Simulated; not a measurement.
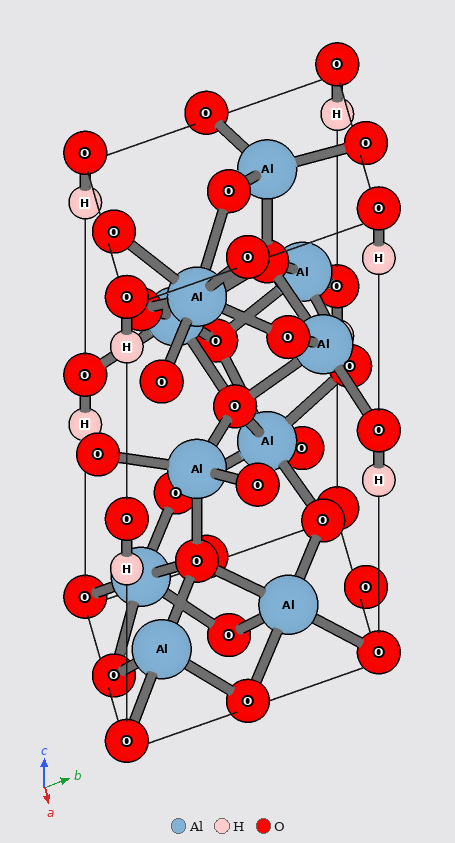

Crystal structure, ball-and-stick style, seen from a general direction. The wireframe shows the conventional unit cell.

The lattice constants are a = 5.615 Å, b = 5.615 Å, c = 8.824 Å, α = 90.00°, β = 90.00°, γ = 120.00°.

The composition is Al$_{5}$HO$_{8}$.

Q: What are the neighbours of H?

A: One O at about 1.0 Å.

Q: What kind of network do the bonds form?

A: The bonds build a three-dimensional framework.

The structure comes from an entry, possibly a prediction, of the Crystallography Open Database. Earlier steps of the study may have refined or changed the cell and positions. It was the input of a calculation with the program.

Run time: the run behind this (28 atoms in its input) took 3.3 min of wall time on one thread of Arm Neoverse V1. The host was shared, and the program was a development build.
